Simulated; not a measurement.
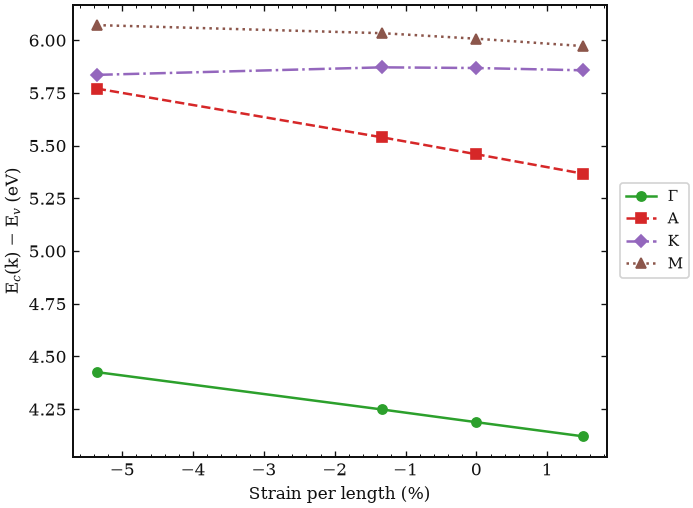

Lowest conduction level at each named k point, counted from the valence-band top at Γ. The names follow the standardised cell of this lattice; in reduced coordinates of the cell that was run, A is (0, 0, 0.5), K is (0.333, 0.333, 0) and M is (0.5, 0, 0).

System: KBr (wurtzite type before relaxing), space group P6_3/mmc, 4 atoms in the cell, relaxed with r2SCAN; unstrained, a = 5.619 Å, c = 6.554 Å (hexagonal axes). All lengths are scaled by the strain listed, and the atoms are relaxed again with r2SCAN. Points keep the names and reduced coordinates of the unstrained primitive cell. Level of theory: PBE, built-in PAW set, no spin polarisation, no spin-orbit coupling, 6×6×4 k mesh, 420 eV cutoff, Fermi-Dirac smearing of 0.02 eV.

Q: How does each level move from −5.36 % to +1.5 %?

A: Γ falls by 0.31 eV, A falls by 0.40 eV, K stays within 0.04 eV and M falls by 0.10 eV.

Q: Which of these conduction levels is lowest, and does that change?

A: The lowest is the one at Γ, over the whole range, so among these points the gap stays direct.

Q: How fast do the levels move with strain?

A: Straight lines through the points have slopes of −44 at Γ, −59 at A, +4 at K and −14 at M (meV for each 1 % of strain).

The values:
```csv
strain,Γ (eV),A (eV),K (eV),M (eV)
−5.36 %,4.43,5.77,5.84,6.07
−1.33 %,4.25,5.54,5.87,6.03
0 %,4.19,5.46,5.87,6.01
+1.5 %,4.12,5.37,5.86,5.97
```

Spin-orbit coupling is left out, which matters for Br. LDA, GGA and most meta-GGA functionals understate gaps. The usual form of KBr is rocksalt.

Run times: 4 timed runs behind this (PBE single point; inputs of 4 atoms) took 1.5 to 2.8 s of wall time each, on 2 to 4 threads of Arm Neoverse N1 (where recorded). Launch command of the longest: `dft run input.yaml --threads 4 --pin off --max-ram 3686MiB --backend cpu --events-out ev --progress --plain --runs-dir out`. Some hosts were shared, so the times are rough. The program was a development build.
